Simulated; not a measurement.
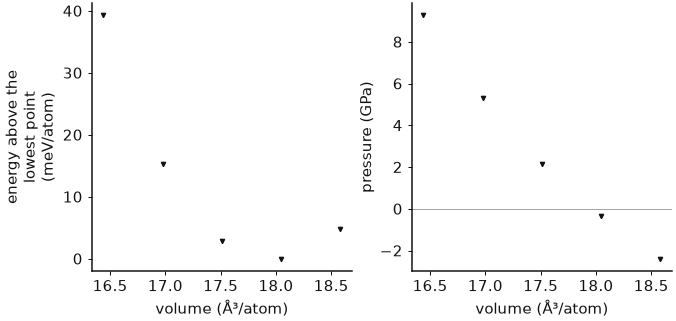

Computed with a development build: equation of state of a cubic crystal from periodic Kohn-Sham density functional theory without spin; pressure corrected for the finite basis. Level: HSE06.

structure type fcc; atoms in cell 1; space group number 225; lattice centring face-centred primitive; k mesh 6×6×6; occupation method Fermi–Dirac; occupation width 0.1 eV; wave cutoff 420 eV; datasets soft-1 PAW; density tolerance 1e-10 eV; bands 14; density cutoff ratio 4; search for lower states default; exchange singularity Wigner-Seitz.

Energy above the lowest point and pressure against volume for Ag, space group Fm-3m (No. 225) (one of a set of cubic test structures, which need not be the stable phase).

The energy above the lowest point is 39.3 meV/atom at volume 16.44 Å³/atom and 4.7 meV/atom at 18.58 Å³/atom; the lowest computed point is at volume 18.05 Å³/atom (0.0 meV/atom). The pressure falls from 9.3 GPa at volume 16.44 Å³/atom to −2.4 GPa at 18.58 Å³/atom, and changes sign near 17.97 Å³/atom.

Caveats: coarse k-mesh, values are not converged in k.
